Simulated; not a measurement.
Si: nudged elastic band (part 2 of 2)

The same run, continued: Si (defect cell, 17 atoms in the cell); DFT PBEsol, scalar-relativistic, plane waves, PAW, PAW set soft_1, no spin polarisation; cutoff 420 eV, 1×1×1 k-mesh, Gaussian smearing of 0.05 eV. The run did not end well. One setting was made poor on purpose. It belongs to a series of runs on one base structure; here: band between the two ends.

Geometry of the input (Å; fractional positions):
```
0.0000  5.4300  5.4300
5.4300  0.0000  5.4300
5.4300  5.4300  0.0000
Si -0.0260  -0.0259  0.0778
Si 0.1318  0.1308  0.1304
Si 0.0185  0.0168  0.5047
Si 0.1016  0.1012  0.6962
Si 0.0066  0.5022  -0.0108
Si 0.1320  0.6070  0.1303
Si 0.0189  0.4601  0.5045
Si 0.1360  0.6237  0.6169
Si 0.5030  0.0054  -0.0112
Si 0.6068  0.1319  0.1299
Si 0.4604  0.0181  0.5042
Si 0.6246  0.1355  0.6166
Si 0.5033  0.5031  -0.0113
Si 0.6355  0.6344  0.0962
Si 0.5106  0.5101  0.4694
Si 0.6246  0.6237  0.6165
Si 0.8357  0.8360  0.4923
```

What the program printed, continued:
```
NEB iter  20: max|band force component| = 6.583e-1 eV/Å  barrier→ = -0.9698 eV  barrier← = -1.0042 eV  CI = image 1  Δτ_max = 0.1012 Å  (24 SCF iters)
NEB image 1
NEB image 2
NEB image 3
NEB iter  21: max|band force component| = 7.182e-1 eV/Å  barrier→ = -1.0219 eV  barrier← = -1.0564 eV  CI = image 1  Δτ_max = 0.1031 Å  (24 SCF iters)
NEB image 1
NEB image 2
NEB image 3
NEB iter  22: max|band force component| = 8.774e-1 eV/Å  barrier→ = -0.9782 eV  barrier← = -1.0127 eV  CI = image 1  Δτ_max = 0.2000 Å  (24 SCF iters)
NEB image 1
NEB image 2
NEB image 3
NEB iter  23: max|band force component| = 1.027e0 eV/Å  barrier→ = -0.8996 eV  barrier← = -0.9341 eV  CI = image 1  Δτ_max = 0.1908 Å  (25 SCF iters)
NEB image 1
NEB image 2
NEB image 3
NEB iter  24: max|band force component| = 9.954e-1 eV/Å  barrier→ = -0.9038 eV  barrier← = -0.9383 eV  CI = image 1  Δτ_max = 0.1914 Å  (24 SCF iters)
NEB image 1
NEB image 2
NEB image 3
NEB iter  25: max|band force component| = 1.431e0 eV/Å  barrier→ = -0.9844 eV  barrier← = -1.0189 eV  CI = image 1  Δτ_max = 0.1932 Å  (26 SCF iters)
NEB image 1
NEB image 2
NEB image 3
NEB iter  26: max|band force component| = 1.529e0 eV/Å  barrier→ = -1.0821 eV  barrier← = -1.1166 eV  CI = image 1  Δτ_max = 0.1029 Å  (25 SCF iters)
NEB image 1
NEB image 2
NEB image 3
NEB iter  27: max|band force component| = 1.042e0 eV/Å  barrier→ = -1.0554 eV  barrier← = -1.0899 eV  CI = image 1  Δτ_max = 0.2000 Å  (24 SCF iters)
NEB image 1
NEB image 2
NEB image 3
NEB iter  28: max|band force component| = 1.149e0 eV/Å  barrier→ = -0.9699 eV  barrier← = -1.0044 eV  CI = image 1  Δτ_max = 0.1019 Å  (24 SCF iters)
NEB image 1
NEB image 2
NEB image 3
NEB iter  29: max|band force component| = 7.275e-1 eV/Å  barrier→ = -0.9527 eV  barrier← = -0.9872 eV  CI = image 1  Δτ_max = 0.2000 Å  (23 SCF iters)
NEB image 1
NEB image 2
NEB image 3
NEB iter  30: max|band force component| = 1.298e0 eV/Å  barrier→ = -0.6124 eV  barrier← = -0.6469 eV  CI = image 1  Δτ_max = 0.1005 Å  (25 SCF iters)
NEB image 1
NEB image 2
NEB image 3
NEB iter  31: max|band force component| = 8.113e-1 eV/Å  barrier→ = -0.8569 eV  barrier← = -0.8913 eV  CI = image 1  Δτ_max = 0.2000 Å  (23 SCF iters)
NEB image 1
NEB image 2
NEB image 3
NEB iter  32: max|band force component| = 1.022e0 eV/Å  barrier→ = -0.6737 eV  barrier← = -0.7081 eV  CI = image 1  Δτ_max = 0.1013 Å  (25 SCF iters)
NEB image 1
NEB image 2
NEB image 3
NEB iter  33: max|band force component| = 7.664e-1 eV/Å  barrier→ = -0.7112 eV  barrier← = -0.7457 eV  CI = image 1  Δτ_max = 0.2000 Å  (23 SCF iters)
NEB image 1
NEB image 2
NEB image 3
NEB iter  34: max|band force component| = 8.605e-1 eV/Å  barrier→ = -0.5368 eV  barrier← = -0.5712 eV  CI = image 1  Δτ_max = 0.2000 Å  (24 SCF iters)
NEB image 1
NEB image 2
NEB image 3
NEB iter  35: max|band force component| = 1.085e0 eV/Å  barrier→ = -0.7108 eV  barrier← = -0.7453 eV  CI = image 1  Δτ_max = 0.1011 Å  (25 SCF iters)
NEB image 1
NEB image 2
NEB image 3
NEB iter  36: max|band force component| = 8.741e-1 eV/Å  barrier→ = -0.6756 eV  barrier← = -0.7101 eV  CI = image 1  Δτ_max = 0.1004 Å  (24 SCF iters)
NEB image 1
preconditioner: auto → Resta (q_TF=auto, 2.107 Å⁻¹)  ε∞=8.0  [insulator: Δε(μ)=0.240 eV  Ē_g=6.485 eV  σ=0.050 eV  W_gap=1.00  n_scr=58 (ndim 8)  ℏωp=17.1 eV  f_vac=0.000  D(μ)=0.14/eV (n_scr^D=0)  ε∞_Penn≈8.0]
NEB image 2
precondi
[...]
preconditioner: auto → Resta (q_TF=auto, 2.107 Å⁻¹)  ε∞=6.4  [insulator: Δε(μ)=0.600 eV  Ē_g=7.346 eV  σ=0.050 eV  W_gap=1.00  n_scr=58 (ndim 8)  ℏωp=17.1 eV  f_vac=0.003  D(μ)=0.00/eV (n_scr^D=0)  ε∞_Penn≈6.4]
SCF iter   2: F=—  HF=-10552.688882 eV  |F-HF|=—  |Δ(HF+E_count)|=   5.38e-2  Δρ=2.98e-3  dr2=2.59e-2  ethr=4.43e-4  ⟨swp⟩=2.0  Hψ=73  notcnv=0
SCF iter   3: F=—  HF=-10552.683384 eV  |F-HF|=—  |Δ(HF+E_count)|=   5.50e-3  Δρ=1.12e-3  dr2=3.36e-3  ethr=3.81e-5  ⟨swp⟩=2.0  Hψ=78  notcnv=0
SCF iter   4: F=—  HF=-10552.682788 eV  |F-HF|=—  |Δ(HF+E_count)|=   5.96e-4  Δρ=1.67e-4  dr2=1.31e-4  ethr=4.95e-6  ⟨swp⟩=2.0  Hψ=85  notcnv=0
SCF iter   5: F=—  HF=-10552.682777 eV  |F-HF|=—  |Δ(HF+E_count)|=   1.04e-5  Δρ=4.64e-5  dr2=1.22e-5  ethr=1.93e-7  ⟨swp⟩=3.0  Hψ=80  notcnv=0
SCF iter   6: F=—  HF=-10552.682803 eV  |F-HF|=—  |Δ(HF+E_count)|=   2.54e-5  Δρ=1.51e-5  dr2=1.79e-6  ethr=1.79e-8  ⟨swp⟩=2.0  Hψ=71  notcnv=0
SCF iter   7: F=—  HF=-10552.682804 eV  |F-HF|=—  |Δ(HF+E_count)|=   8.49e-7  Δρ=4.84e-6  dr2=2.64e-7  ethr=2.63e-9  ⟨swp⟩=2.0  Hψ=71  notcnv=0
SCF iter   8: F=-10552.682804 eV  HF=-10552.682804 eV  |F-HF|=1.35e-9  |Δ(HF+E_count)|=   1.01e-7  Δρ=1.75e-6  dr2=2.82e-8  ethr=1.47e-10  ⟨swp⟩=5.0  Hψ=177  notcnv=0
SCF 152 converged in 8 iterations: F = -10552.682804 eV  dr2 = 2.82e-8
  greatest PAW one-centre occupation: 0.699 electrons in one spin orbital (limit 2), on the Si atom at site 15 (counted from 0), in its partial waves of l = 0
NEB iter  50: max|band force component| = 6.893e-1 eV/Å  barrier→ = -0.7758 eV  barrier← = -0.8103 eV  CI = image 1  Δτ_max = 0.1030 Å  (23 SCF iters)
```

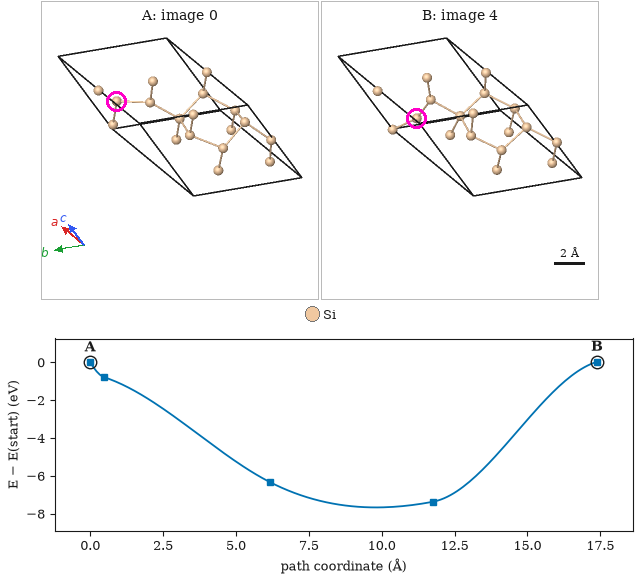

Figure 1. Images of the last band (counted from 0; ball-and-stick, reduced simulation cell, seen at an oblique angle), with the moving atom and its periodic copies ringed, above the energy along the path; the line is a cubic interpolation that uses the forces. No image lies above both ends; the end is 0.034 eV above the start. The path is 17.39 Å long, and Si17 moves most (1.99 Å). The band had not converged after 50 iterations. The end points carry forces over 0.1 eV/Å, so they aren't fully relaxed minima and the barriers are approximate.

```
Step failed. What follows is not a result of the run: it is the report of the last solve that finished, which converged after 8 SCF iterations.
Free energy (F): -10552.682804 eV
Harris-Foulkes:  -10552.682804 eV  (|F-HF|=1.35e-9)
Internal energy: -10552.682804 eV  (E = F + TS)
E sigma→0 (E₀):  -10552.682804 eV
Fermi energy:    6.689352 eV
--- Per-component energies (eV) ---
  E_band       = 106.497575
  E_kinetic    = 723.043103
  E_local      = -792.998101  (includes V_loc(G=0)·N_el)
  E_nonlocal   = 396.564171
  E_hartree    = 318.027522
  E_xc         = -968.297151
  E_vxc        = -834.197220  (∫ρ·V_xc dr)
  E_paw        = -8456.731922  (= ΣΔE_a)
  E_vpaw       = -21.971328  (= ΣTr[D̂ρ^β])
  E_aug_tail   = 0.000687  (compensation charges beyond the density's cutoff)
  E_ewald      = -1772.827645
  E_core_change = 0.536532  (= ΣΔE_core)
  E_smearing   = -0.000000  (= −TS)
  E_closure    = 0.000000  (closes the sum)
  Σ components = -10552.682804   (vs F -10552.682804, Δ=0.00e0)
--- Forces (eV/Å), atoms counted from 1 ---
  atom   1  Si    -0.14727681     0.05337136     0.04122172
  atom   2  Si    -0.31508801     0.06146945     0.42773757
  atom   3  Si    -0.49639800    -0.03584349    -0.07408086
  atom   4  Si     0.28343488    -0.22010305     0.14439943
  atom   5  Si    -0.23184946     0.24566291     0.33058312
  atom   6  Si    -0.10942271    -0.06694638     0.02204689
  atom   7  Si    -0.15833237     0.11430631    -0.00370044
  atom   8  Si    -0.23123251    -0.00539993    -0.10475599
  atom   9  Si     0.19727420     0.15122648    -0.09000289
  atom  10  Si     0.09244055     0.02291768    -0.16793983
  atom  11  Si     0.37498850     0.06755673    -0.04289053
  atom  12  Si     0.01043337     0.06111454     0.12978481
  atom  13  Si     0.22586606    -0.05147815    -0.10621485
  atom  14  Si     0.08097210    -0.31275422    -0.06946750
  atom  15  Si    -0.04036575     0.09681436    -0.02604637
  atom  16  Si     0.54302676    -0.14577829    -0.31113747
  atom  17  Si    -0.07846336    -0.03612462    -0.09953254
  max |Σ_I F_I| component: 1.17e-5 eV/Å
--- Band table (eV) ---
  k-point 0: bands = ["-6.9130", "-4.6650", "-4.1504", "-3.9848", "-3.6483", "-3.4072", "-2.3869", "-2.0432", "-1.6170", "-1.0823", "-0.8930", "-0.4831", "0.2303", "0.8349", "1.5333", "2.2760", "2.4428", "3.3241", "3.4989", "3.8201", "3.9473", "4.1720", "4.2858", "4.3256", "4.4918", "4.6401", "4.8873", "5.0362", "5.3105", "5.5451", "5.6788", "5.9035", "5.9574", "6.3812", "6.9975", "7.3024", "7.6885", "7.8076", "7.9455", "8.1975", "8.3988", "8.7624", "9.0324", "9.0814", "9.4923", "9.6679", "9.8456", "9.9530", "10.1209", "10.4787", "10.8183"]
End of that report.
this run last wrote the band of iteration 50 to [file]
Error: NEB band did not converge after 50 iterations: max|band force component| = 6.89e-1 eV/Å (threshold 5.0e-2); raise `neb.max_iterations` in a new run, which can start from the last band evaluated (`neb.initial_path`, with `crystal.atoms` and `neb.final_atoms` set to its first and last images), add images, or start from endpoints closer to local minima. Where this run's directory can be resumed (`checkpoint.write`), a resume goes on for up to `neb.max_iterations` more; to start a new run from the last band, take its images' positions from the `neb_iteration` event of iteration 50 (`data.images[].positions_ang`), in the event stream of the run that computed that iteration (not this run's, if it was resumed behind it). With `checkpoint.write`, `steps/00-neb/state/checkpoint.json` in the run directory holds the last saved band, under `neb.evaluated.images[].positions_ang` (a band under a hybrid functional on support functions is neither saved nor resumed: `neb.initial_path` says where its path is): check the last entry of `neb.iterations` there, which is earlier than 50 if that iteration was not saved or its write failed. If the band's step has no `state` directory and holds `state.next`, a write was cut short, and the file is under `state.next` instead (behind a loss of power it can be under `state.prev`)
this run wrote the band of iteration 50 to [file] as well, whether or not its events were kept: a new run's `neb.initial_path` can list its `images[].positions_ang`
a run's events are kept only if it was started with --events-out <file>, and are in that file
```

The last band as extended XYZ (Å, eV, eV/Å):
```
17
Lattice="0.0000 5.4300 5.4300 5.4300 0.0000 5.4300 5.4300 5.4300 0.0000" Properties=species:S:1:pos:R:3:forces:R:3 image=0 energy=-10545.32324
Si    0.2818    0.2809   -0.2818    0.4773   0.4691  -0.4811
Si    1.4186    1.4237    1.4258    0.4377   0.4421  -0.2135
Si    2.8317    2.8407    0.1919   -0.8910  -0.9068  -1.2466
Si    4.3298    4.3324    1.1010    0.0497   0.0694  -0.0423
Si    2.6680   -0.0230    2.7627   -0.5266  -0.1344   0.5271
Si    4.0034    1.4246    4.0129    0.2222   0.4440  -0.4378
Si    5.2380    2.8421    2.6010    1.2461  -0.9071   0.8844
Si    6.7366    4.0884    4.1255    0.4308  -1.3221  -0.4293
Si   -0.0311    2.6706    2.7609   -0.1294  -0.5464   0.5464
Si    1.4215    4.0004    4.0108    0.4444   0.2455  -0.4426
Si    2.8358    5.2377    2.5983   -0.8912   1.2437   0.8844
Si    4.0839    6.7398    4.1274   -1.3365   0.4346  -0.4308
Si    2.6705    2.6713    5.4645   -0.5542  -0.5548   0.1270
Si    3.9672    3.9732    6.8954   -0.2039  -0.1861   0.2116
Si    5.3186    5.3213    5.5427    0.1245   0.1099  -0.1309
Si    6.7341    6.7392    6.7781    0.4320   0.4343   1.3424
Si    7.2123    7.2108    9.0771    0.6680   0.6652  -0.6684
17
Lattice="0.0000 5.4300 5.4300 5.4300 0.0000 5.4300 5.4300 5.4300 0.0000" Properties=species:S:1:pos:R:3:forces:R:3 image=1 energy=-10546.09908
Si    0.3511    0.3563   -0.3492   -0.1101   0.1684   0.1421
Si    1.5192    1.4437    1.4098    0.0660   0.0329  -0.0372
Si    2.8486    2.8224    0.0876   -0.2967  -0.3179  -0.5196
Si    4.3181    4.3633    1.1225    0.2816   0.2692  -0.1900
Si    2.6640   -0.0492    2.8386   -0.0091   0.0236   0.1349
Si    3.9974    1.5015    3.9971    0.0081  -0.0496  -0.0260
Si    5.3102    2.8307    2.6329    0.4597  -0.1706   0.2680
Si    6.7343    4.0380    4.1398    0.0024  -0.3290  -0.0983
Si   -0.0569    2.5524    2.7671   -0.0040  -0.0673  -0.0478
Si    1.3689    4.0143    3.9340    0.0177  -0.1452  -0.1780
Si    2.7910    5.2854    2.6224   -0.2552   0.4164   0.3551
Si    4.0371    6.6878    4.1351   -0.4217   0.1098  -0.0111
Si    2.4953    2.5998    5.4603   -0.1126  -0.0574  -0.0359
Si    3.8269    3.8302    6.9491   -0.0187  -0.0763   0.1760
Si    5.2448    5.2151    5.6043   -0.2819  -0.3864  -0.0930
Si    6.6442    6.6573    6.8477    0.3099   0.2079   0.3508
Si    7.2956    7.2813    8.9744    0.3647   0.3715  -0.1900
17
Lattice="0.0000 5.4300 5.4300 5.4300 0.0000 5.4300 5.4300 5.4300 0.0000" Properties=species:S:1:pos:R:3:forces:R:3 image=2 energy=-10551.63532
Si   -1.1973   -0.0198    0.9761   -0.5767  -0.2135   0.4192
Si    0.7819    1.0427    1.4804   -0.2513  -0.0651  -0.0658
Si    1.7677    2.0026   -0.3036   -0.0529  -0.3431  -0.3179
Si    4.9476    3.1861    0.5452    0.6174  -0.3010  -0.3979
Si    1.7888    0.5592    3.4511   -0.3895   0.4103   0.1938
Si    3.7505    1.1756    4.5203   -0.2954  -0.0212  -0.0966
Si    6.4235    2.5936    2.2473    0.3547   0.0708  -0.1981
Si    6.5747    3.9142    4.1259   -0.1654   0.0027  -0.0433
Si    0.0106    2.5303    3.1316   -0.1572  -0.1881   0.3020
Si    1.5410    4.2087    2.9986    0.5249   0.3251  -0.1548
Si    2.8708    6.4251    2.6700    0.3326   0.2796  -0.0505
Si    4.0197    6.8719    4.5813   -0.1239   0.0966   0.2038
Si    2.7936    3.2852    4.7698    0.1878   0.0683  -0.1410
Si    5.0166    4.4778    7.3079    0.2201   0.3674  -0.0963
Si    4.5707    4.7123    5.0585   -0.1261  -0.2237  -0.0826
Si    9.5623    7.8465    6.6421    0.4577   0.1922   0.6187
Si    5.8365    6.2748    8.9503   -0.5570  -0.4576  -0.0927
17
Lattice="0.0000 5.4300 5.4300 5.4300 0.0000 5.4300 5.4300 5.4300 0.0000" Properties=species:S:1:pos:R:3:forces:R:3 image=3 energy=-10552.68280
Si   -0.1668    0.1550   -0.0114   -0.1473   0.0534   0.0412
Si   -0.0199    1.4922    1.8884   -0.3151   0.0615   0.4277
Si    1.4912    1.5017   -1.1162   -0.4964  -0.0358  -0.0741
Si    6.2399    2.7381    0.0739    0.2834  -0.2201   0.1444
Si    1.5407    1.2261    3.7216   -0.2318   0.2457   0.3306
Si    3.8050    1.0977    3.8918   -0.1094  -0.0669   0.0220
Si    5.4480    1.9534    2.4678   -0.1583   0.1143  -0.0037
Si    5.5287    4.7060    3.8690   -0.2312  -0.0054  -0.1048
Si   -0.3781    3.3783    3.6261    0.1973   0.1512  -0.0900
Si    1.7497    4.4880    4.3389    0.0924   0.0229  -0.1679
Si    3.5089    5.9668    3.2811    0.3750   0.0676  -0.0429
Si    3.6485    7.5832    4.8943    0.0104   0.0611   0.1298
Si    4.9637    2.7433    5.0107    0.2259  -0.0515  -0.1062
Si    4.3956    4.0600    6.9529    0.0810  -0.3128  -0.0695
Si    5.1732    5.9588    5.7805   -0.0404   0.0968  -0.0260
Si    7.6097    6.4981    6.5940    0.5430  -0.1458  -0.3111
Si    6.1905    5.1965    7.8687   -0.0785  -0.0361  -0.0995
17
Lattice="0.0000 5.4300 5.4300 5.4300 0.0000 5.4300 5.4300 5.4300 0.0000" Properties=species:S:1:pos:R:3:forces:R:3 image=4 energy=-10545.28876
Si   -0.0491   -0.0479    0.0070    0.4410   0.4418  -1.3323
Si    1.3159    1.3140    1.3254   -0.5492  -0.5531  -0.1319
Si    2.6220    2.6216   -0.0925   -0.2132  -0.2129  -0.2135
Si    3.9704    3.9712    1.2545    0.1311   0.1297   0.1326
Si    2.6439    0.0617    2.7782    0.2225   0.4496   0.4458
Si    3.8756    1.4813    4.1933    1.2568  -0.9091  -0.9034
Si    5.3824    2.7259    2.6660    0.4358  -1.3305   0.4347
Si    6.7454    4.0413    4.0326   -0.5477  -0.1293  -0.5430
Si    0.0626    2.6409    2.7784    0.4510   0.2330   0.4488
Si    1.4795    3.8767    4.1930   -0.9050   1.2532  -0.9019
Si    2.7241    5.3829    2.6653   -1.3314   0.4390   0.4373
Si    4.0409    6.7437    4.0328   -0.1307  -0.5523  -0.5437
Si    2.9763    2.9779    5.6894    0.0533   0.0586   0.0471
Si    4.3576    4.3553    7.0753    0.4741   0.4759   0.4723
Si    5.4921    5.4915    5.3624    0.4445   0.4461   0.2104
Si    6.9103    6.9117    6.5893   -0.9084  -0.9110   1.2608
Si    5.8481    5.8498    8.5613    0.6753   0.6714   0.6799
```

What the run reported:

```json
{"quantity": "outcome", "value": "not converged"}
{"quantity": "highest image above the start (band not converged)", "value": "−0.776 eV"}
{"quantity": "highest image above the end", "value": "−0.810 eV"}
{"quantity": "wall time", "value": "4 min"}
{"quantity": "peak memory", "value": "0.42 GiB"}
```

What went wrong:

The run did not converge: “NEB band did not converge after 50 iterations: max|band force component| = 6.89e-1 eV/Å (threshold 5.0e-2); raise `neb.max_iterations` in a new run, which can start from the last band evaluated (`neb.initial_path`, with `crystal.atoms` and `neb.final_atoms` set to its first and last images), add images, or start from endpoints closer to local minima …” Its last values aren't those of a finished run. Notes on the run: the PAW datasets were made with another functional. A deliberately poor setting: gamma only.

Hardware used: one thread of Arm Neoverse V2. The host was shared with other jobs. The program was a development build.
